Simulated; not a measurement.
## Band-structure calculation, with input and output: CuO

System: CuO (F-43m, 2 atoms in the cell).
Method: DFT PBE+D3(BJ), scalar-relativistic, plane waves, PAW, no spin polarisation.

The structure was made by a generator, so it may or may not be a known phase. Figures and captions count atoms from 1; the log counts them from 0 in places.

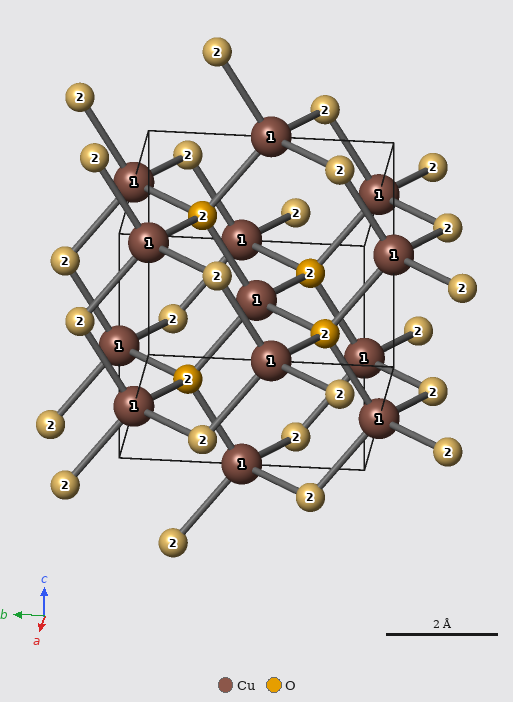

*The structure (ball-and-stick view of the cell 4 times as large as that of the calculation, set on its symmetry axes, seen at an oblique angle; neighbours outside the cell are drawn fainter; atoms are numbered from 1 in the order of the input).*

Near neighbours in the crystal (not all of them lie inside the picture): Cu has 4 O at 1.94 Å; O has 4 Cu at 1.94 Å.

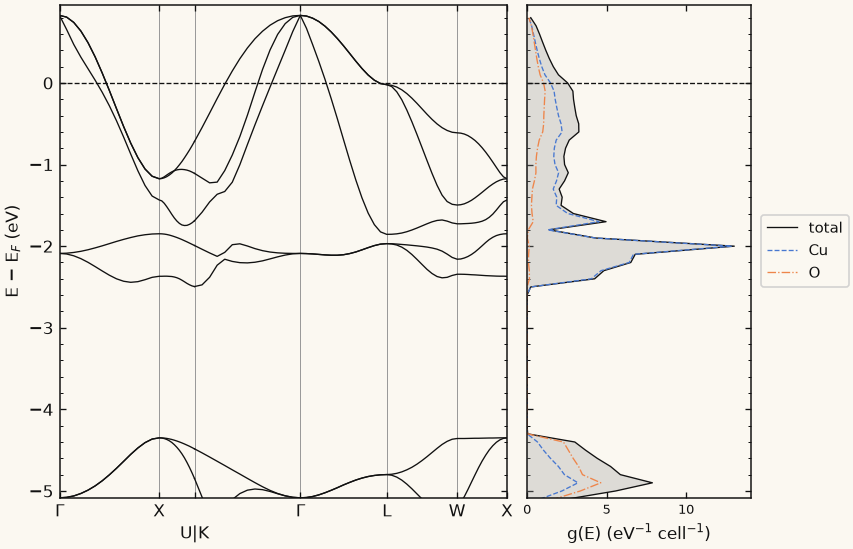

*Band structure along Γ–X–U|K–Γ–L–W–X and density of states (projected on Löwdin-orthogonalised atomic shells), with energies from the Fermi level.*

Bands cross the Fermi level: a metal at this level of theory.

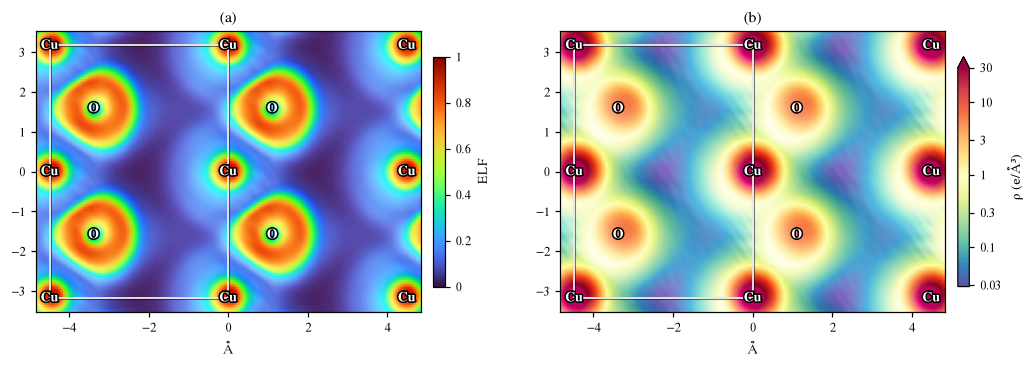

*(a) ELF; (b) valence electron density on the (011) plane of the conventional cell.*

The plane passes through Cu and O nuclei. Cu–O (1.94 Å): ρ is about 0.65 e/Å³ halfway; the ELF is about 0.20 at the midpoint (no shared pair; the contact is polar). Away from the nuclei the density in this plane falls to 0.03 e/Å³ at its lowest. The strong features right at Cu lie inside the PAW spheres (semicore, d or f shells) and say nothing about bonding. The plotted fields are those of the smooth pseudo-waves, so they aren't physical inside the PAW spheres.

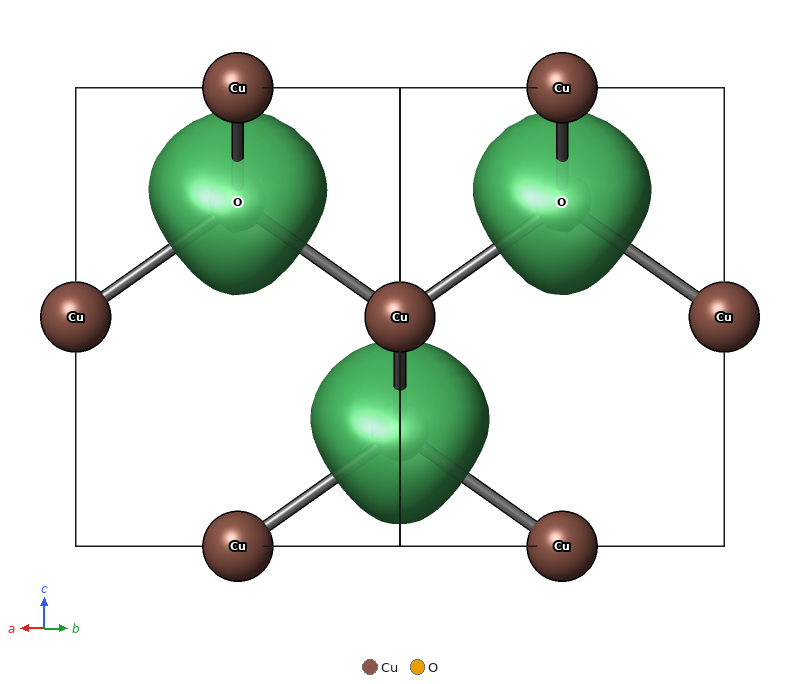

*Isosurface of the ELF at 0.6 (green), seen along [110]. Core shells and regions of very low density are left out. Sticks mark near contacts. The outline is the cell set on symmetry axes.*

Profiles from the grid: Cu–O (1.94 Å): the ELF is about 0.20 at the midpoint; no shared pair; the contact is polar.

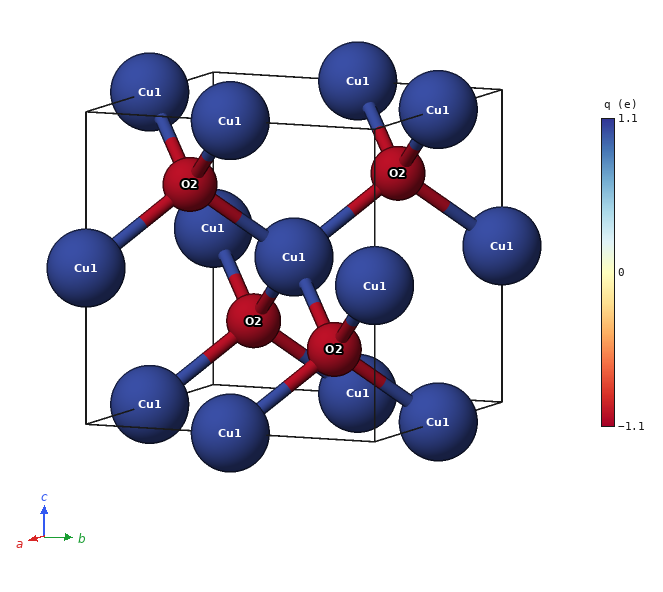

*Bader charges, as the colour of each atom (ball-and-stick view of the cell 4 times as large as that of the calculation, set on its symmetry axes, seen slightly off an axis; atoms are numbered from 1 in the order of the input).*

By element: Cu +1.02 and O −1.02 e.

The input and output of the run follow.

### Input file
```yaml
crystal:
  lattice:
    - [0.0, 2.2428682533, 2.2428682533]
    - [2.2428682533, 0.0, 2.2428682533]
    - [2.2428682533, 2.2428682533, 0.0]
  atoms:
    - { symbol: Cu, position: [0.5, 0.5, 0.5] }
    - { symbol: O, position: [0.75, 0.75, 0.75] }
basis:
  ecutwfc: 420
kpoints:
  mp_grid: { grid: [22, 22, 22] }
  band_path:
    path:
      - [[0.0, 0.0, 0.0], [-0.5, -0.5, 0.0], [-0.375, -0.375, 0.25]]
      - [[-0.375, 0.0, 0.375], [0.0, 0.0, 0.0], [0.0, 0.0, 0.5], [-0.5, -0.25, 0.25], [-0.5, -0.5, 0.0]]
    npoints: 14
hamiltonian:
  xc: pbe
  dispersion: d3bj
scf:
  occupations: { method: gaussian, width: 0.1 }
  n_extra_bands: 6
output:
  forces: true
  stress: true
  eigenvalues: true
  populations: true
  dos: { projected: true, de: 0.02, nscf_kmesh: { grid: [27, 27, 27] } }
  bader: true
  write_density: true
  write_potential: true
  elf: true
  volumetric_format: npy
```

Launched with:
```bash
dft run input.yaml --threads 1 --pin off --max-ram 2560MiB --backend cpu --events-out ev --progress --plain --runs-dir out
```

### What the program printed
```
scf.n_extra_bands = 6 over 13 filled bands (N_el = 25.0): the run solves 19 bands
Engine: dft, aarch64-unknown-linux-gnu
Pseudopotentials: kind: paw
Pseudopotential: Cu, paw, valence charge 19, recommended cutoff 420 eV (normal), Cu.paw
Pseudopotential: O, paw, valence charge 6, recommended cutoff 420 eV (normal), O.paw
Functional definition: PBE
  parameter kappa = 0.804
  parameter beta = 0.06672455060314922
  exchange = pbe_x(kappa = kappa, mu = beta*pi^2/3)
  correlation = pbe_c(beta = beta)
Crystal: 2 atoms, lattice volume = 22.565 Å³
Basis set: ecut = 420 eV, 459 PW (Γ), exchange–correlation on 48×48×48 points (8 copies of the dense FFT grid, shifted against one another)
Bands: 19, of which v1, the nominal top of the filled ones, is band 13 counted from 1 (12 counted from 0)
Symmetry: 24 space group operations
Space group: F-43m (ITA 216), of the structure as read, at distance tolerance 2.8e-5 Å
k-points: 328 of 10648 (time reversal used)
Non-local potential: Cu, projectors of the file, l = 0: 3, l = 1: 2, l = 2: 3, l = 3: 1
Non-local potential: O, projectors of the file, l = 0: 2, l = 1: 2, l = 2: 1
PAW form: soft (Blöchl's): semilocal exchange-correlation on the pseudo side does not see the compensation charge
PAW one-centre angular grid: Cu, 590 points (default); XC on 64 Gauss nodes
PAW one-centre angular grid: O, 110 points (default); XC on 64 Gauss nodes
Initial density: superposition of atomic densities (neutral atoms: chi_scale 0, normalization atom), corrected by the library's trained network
Initial wavefunctions: pseudopotential atomic-orbital guess
Functional: x = pbe(κ = 0.804, μ = 0.2195149727645171), c = pbe(β = 0.06672455060314922)
SCF iter   1: F=—  HF=-7191.478750 eV  |F-HF|=—  |Δ(HF+E_count)|=         —  Δρ=5.56e-3  dr2=6.81e-3  ethr=1.77e-3  ⟨swp⟩=5.7  Hψ=27050  notcnv=0  defer=174
preconditioner: auto → LDOS  [metal: Δε(μ)=0.009 eV  Ē_g=17.353 eV  σ=0.100 eV  W_gap=0.05  n_scr=8 (ndim 8)  ℏωp=32.2 eV  f_vac=0.069  D(μ)=2.48/eV (n_scr^D=26)  β→1.0]
SCF iter   2: F=—  HF=-7191.478773 eV  |F-HF|=—  |Δ(HF+E_count)|=   2.30e-5  Δρ=4.59e-3  dr2=3.53e-3  ethr=2.72e-5  ⟨swp⟩=1.9  Hψ=10657  notcnv=0  defer=174
SCF iter   3: F=—  HF=-7191.478549 eV  |F-HF|=—  |Δ(HF+E_count)|=   2.25e-4  Δρ=2.39e-3  dr2=9.59e-4  ethr=1.41e-5  ⟨swp⟩=2.3  Hψ=8280  notcnv=0  defer=174
SCF iter   4: F=—  HF=-7191.478340 eV  |F-HF|=—  |Δ(HF+E_count)|=   2.08e-4  Δρ=2.22e-3  dr2=7.42e-4  ethr=3.83e-6  ⟨swp⟩=2.0  Hψ=9537  notcnv=0  defer=174
SCF iter   5: F=—  HF=-7191.478222 eV  |F-HF|=—  |Δ(HF+E_count)|=   1.18e-4  Δρ=7.69e-4  dr2=8.84e-5  ethr=2.97e-6  ⟨swp⟩=1.0  Hψ=5775  notcnv=0  defer=174
SCF iter   6: F=—  HF=-7191.478195 eV  |F-HF|=—  |Δ(HF+E_count)|=   2.68e-5  Δρ=1.04e-4  dr2=1.56e-6  ethr=3.53e-7  ⟨swp⟩=2.0  Hψ=6779  notcnv=0  defer=174
SCF iter   7: F=-7191.478195 eV  HF=-7191.478195 eV  |F-HF|=4.14e-9  |Δ(HF+E_count)|=   1.93e-7  Δρ=9.52e-6  dr2=1.21e-8  ethr=4.00e-10  ⟨swp⟩=9.8  Hψ=38692  notcnv=0
SCF 1 converged in 7 iterations: F = -7191.478195 eV  dr2 = 1.21e-8
  greatest PAW one-centre occupation: 1.000 electrons in one spin orbital (limit 2), on the Cu atom at site 0 (counted from 0), in its partial waves of l = 0
NSCF: frozen V_eff on 86 k-points
NSCF: frozen V_eff on 560 k-points
SCF converged after 7 iterations
Free energy (F): -7191.478195 eV
Harris-Foulkes:  -7191.478195 eV  (|F-HF|=4.14e-9)
Internal energy: -7191.465923 eV  (E = F + TS)
E sigma→0 (E₀):  -7191.472059 eV
Entropy (-TS):   -0.012272 eV (-6.136 meV/atom)
Fermi energy:    10.175804 eV
--- Per-component energies (eV) ---
  E_band       = -468.100503
  E_kinetic    = 470.085377
  E_local      = -5123.410855  (includes V_loc(G=0)·N_el)
  E_nonlocal   = 439.609416
  E_hartree    = 2218.484160
  E_xc         = -161.396930
  E_vxc        = -207.143940  (∫ρ·V_xc dr)
  E_paw        = -1819.368759  (= ΣΔE_a)
  E_vpaw       = -484.220538  (= ΣTr[D̂ρ^β])
  E_aug_tail   = 0.002899  (compensation charges beyond the density's cutoff)
  E_ewald      = -3214.962083
  E_disp       = -0.509148  (pairwise vdW)
  E_smearing   = -0.012272  (= −TS)
  E_closure    = -0.000000  (closes the sum)
  Σ components = -7191.478195   (vs F -7191.478195, Δ=0.00e0)
--- Forces (eV/Å), atoms counted from 1 ---
  atom   1  Cu    -0.00000000    -0.00000000     0.00000000
  atom   2  O      0.00000000    -0.00000000    -0.00000000
  max |Σ_I F_I| component: 9.14e-17 eV/Å
--- Stress (GPa, compression-positive) ---
       -0.030665       0.000000      -0.000000
        0.000000      -0.030665       0.000000
       -0.000000       0.000000      -0.030665
  P = ⅓ Tr σ = -0.0307 GPa (-0.307 kbar)
--- Band table (eV; the first three rows and the last of 328) ---
  k-point 0: bands = ["-101.9898", "-59.3653", "-59.3653", "-59.3653", "-8.9566", "5.0914", "5.0914", "5.0914", "8.0868", "8.0868", "11.0041", "11.0041", "11.0041", "11.1350", "24.6314", "24.6314", "24.6314", "31.3744", "31.3744"]
  k-point 1: bands = ["-101.9898", "-59.3654", "-59.3653", "-59.3653", "-8.9434", "5.0554", "5.0985", "5.0985", "8.0842", "8.0842", "10.7917", "10.9905", "10.9905", "11.3906", "24.4164", "24.6532", "24.6532", "30.7833", "31.1285"]
  k-point 2: bands = ["-101.9898", "-59.3659", "-59.3654", "-59.3654", "-8.9045", "4.9536", "5.1182", "5.1182", "8.0774", "8.0774", "10.5349", "10.9493", "10.9493", "11.7690", "23.8521", "24.7094", "24.7094", "30.2508", "30.6647"]
  k-point 327: bands = ["-101.9892", "-59.3713", "-59.3701", "-59.3684", "-8.0490", "4.5426", "5.0559", "5.8189", "7.8316", "8.0215", "8.4505", "8.6862", "9.5585", "17.7722", "20.2029", "21.3434", "22.2342", "28.8217", "31.9305"]
--- Löwdin populations: 2 sites ---
  site symbol       q [e]
     0     Cu     17.9005
     1      O      6.9482
  spilling = 0.006052 (of n_electrons = 25.000000)
--- Bader charges: 2 sites ---
  site symbol  charge [e]  shift [e]
     0     Cu      1.0224     0.0064
     1      O     -1.0224     0.0064
  estimated error of the sums over rays = 3.1e-4 e
```

### File bader_charges.tsv
```
# site	symbol	x_ang	y_ang	z_ang	partial_charge_e	electrons	volume_ang3	relative_density_drop	shared_charge_e	partial_wave_shift_e
# quadrature_error_electrons = 3.1e-4
0	Cu	2.2429	2.2429	2.2429	1.02238	27.97762	10.93	-	1.02238	0.00638
1	O	3.3643	3.3643	3.3643	-1.02238	9.02238	11.63	-	-1.02238	0.00638
```

### File populations.tsv
```
# site	symbol	l	j	q
# orbitals = lowdin
# n_electrons = 25.000000
# spilling = 0.006052
0	Cu	0_3S	-	1.997540
0	Cu	0_4S	-	0.498568
0	Cu	1_3P	-	5.998285
0	Cu	2_3D	-	9.406093
1	O	0_2S	-	1.850368
1	O	1_2P	-	5.097848
```

### Results in brief

```tsv
quantity	value
outcome	converged
space group (tolerance 0.01 Å)	F-43m (216)
electrons treated	25
free energy	−7191.4782 eV
Fermi energy	10.176 eV
gap on the k-point mesh	none (metallic)
pressure	−0.03 GPa
largest force (length of the vector)	under 0.001 eV/Å
hardware	1 thread of Arm Neoverse N1, 54 GiB of memory available, shared host
wall time	84 s
peak memory	0.43 GiB
```

### Notes

The run has no spin polarisation, so a magnetic state may lie lower.
